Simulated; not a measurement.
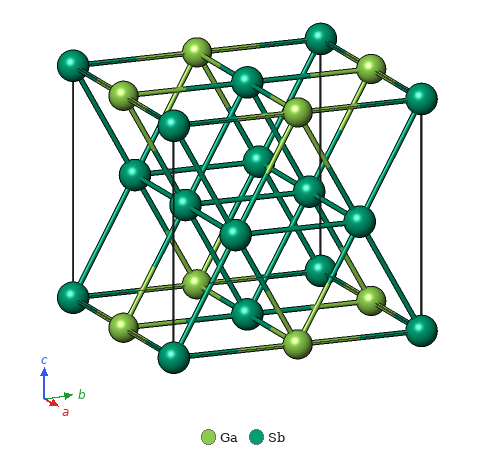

The crystal in a ball-and-stick representation, seen slightly off an axis. The frame is the conventional unit cell; atoms at its boundary are shown with their periodic copies. Cell: a = 6.04 Å, b = 6.34 Å, c = 5.64 Å, α = 90.00°, β = 90.00°, γ = 90.00°.

The model was built from a random cell made by a generator, so it need not be a real form of the compound. Earlier steps of the study may have refined or changed the cell and positions. It was run through an electronic-structure code as a DFT input.

What structure is drawn here?

Formula: GaSb₃. It belongs to space group Cmmm (No. 65) and has a base-centred orthorhombic lattice. It has 8 atoms to the cell (2 Ga, 6 Sb). With all contacts inside bonding distance counted, the coordination numbers are Ga 8 and Sb 8.

Setup: DFT PBE, scalar-relativistic, plane waves, PAW; plane waves to 420 eV, k-points about 0.14 Å⁻¹ apart, Gaussian smearing of 0.1 eV, no spin polarisation.

Metal or not?

No gap: in this calculation bands cross the Fermi level.

What Bader charges do the atoms carry?

Ga +0.18 e; Sb -0.09 to -0.05 e.

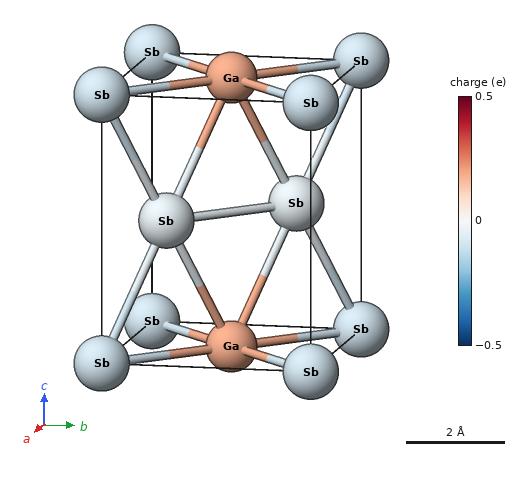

The atoms coloured by those charges. The run's cell of 4 atoms is drawn, so axes and origin can differ from the first picture.

Is the structure relaxed at this level of theory?

Yes. All forces vanish to within 0.01 eV/Å. The pressure is 0.0 GPa, close to zero.

The PBE single point behind this (4 atoms in its input) took 2 min (wall time) on one thread of Intel Xeon at 2.7 GHz, with a peak memory of 0.93 GiB. The command was `dft run input.yaml --threads 1 --pin off --max-ram 2560MiB --backend cpu --events-out ev --progress --plain --runs-dir out`. The host was shared, so the time is rough. The program was a development build.
